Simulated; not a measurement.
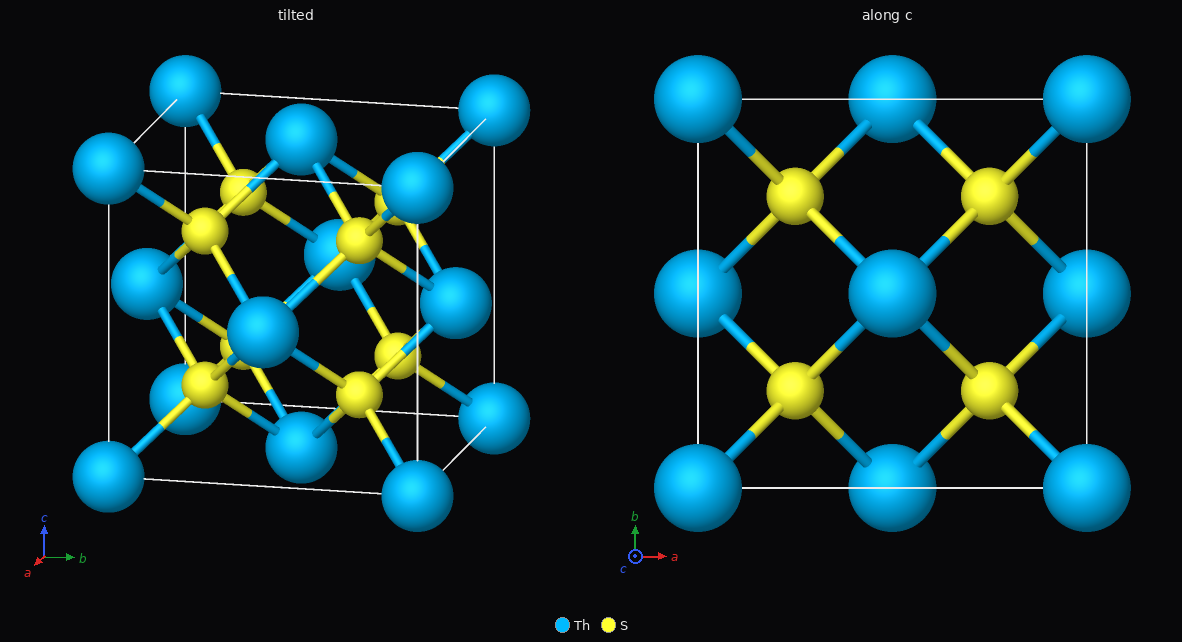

Ball-and-stick drawing of the structure, looking slightly off an axis and along the c axis. The conventional unit cell is outlined; an atom on or near a face, edge or corner is repeated at each equivalent position. Cell: a = 6.68 Å, b = 6.68 Å, c = 6.68 Å, α = 90.00°, β = 90.00°, γ = 90.00°.

It goes back to a structure type filled with these elements by a generator (whether the compound takes this form wasn't checked). Earlier steps of the study may have refined or changed the cell and positions. The program was used for an electronic-structure calculation on it.

What can be read from this drawing?

Answer. The structure is one of ThS2. It is face-centred cubic, space group Fm-3m (No. 225). The arrangement is known as fluorite (CaF₂ type). Counting shared atoms by their share gives 4 Th, 8 S, or 12 atoms. The coordination shell of Th holds eight S in a cubic arrangement at about 2.9 Å. S is linked to four Th in a tetrahedral arrangement at about 2.9 Å. The bonds build a three-dimensional framework.

The calculation: DFT PBE, scalar-relativistic, plane waves, PAW, with E_cut = 420 eV, k-points about 0.16 Å⁻¹ apart, Gaussian smearing of 0.05 eV, no spin polarisation.

Classify it as metallic or gapped, with the value.

Answer. A semiconductor at this level, with a gap of 2.55 eV, indirect.

How charged are the atoms, by the Bader scheme?

Answer. Th +2.31 e; S -1.15 e.

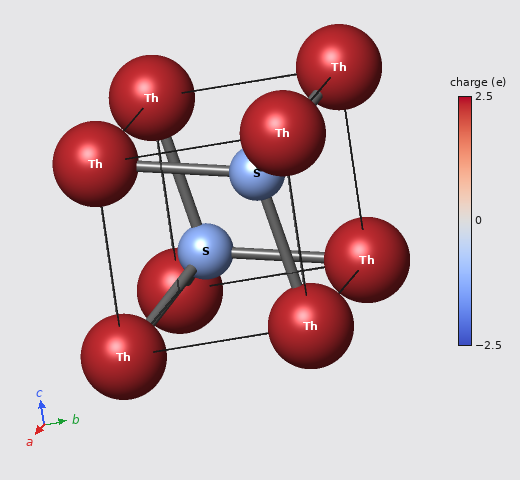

The atoms coloured by those charges. The run's cell of 3 atoms is drawn, so axes and origin can differ from the first picture.

Is this the optimised geometry for these settings?

Answer. Yes. All forces vanish to within 0.01 eV/Å. The pressure is 0.0 GPa, close to zero.

Time and hardware: a run of the PBE single point behind this (3 atoms in its input) needed 8.1 s (wall time) on 2 threads of Intel Xeon 6975P-C (Granite Rapids), with a peak memory of 0.44 GiB. Launch command: `dft run input.yaml --threads 2 --pin off --max-ram 3072MiB --backend cpu --events-out ev --progress --plain --runs-dir out`. The host was shared, and the program was a development build.
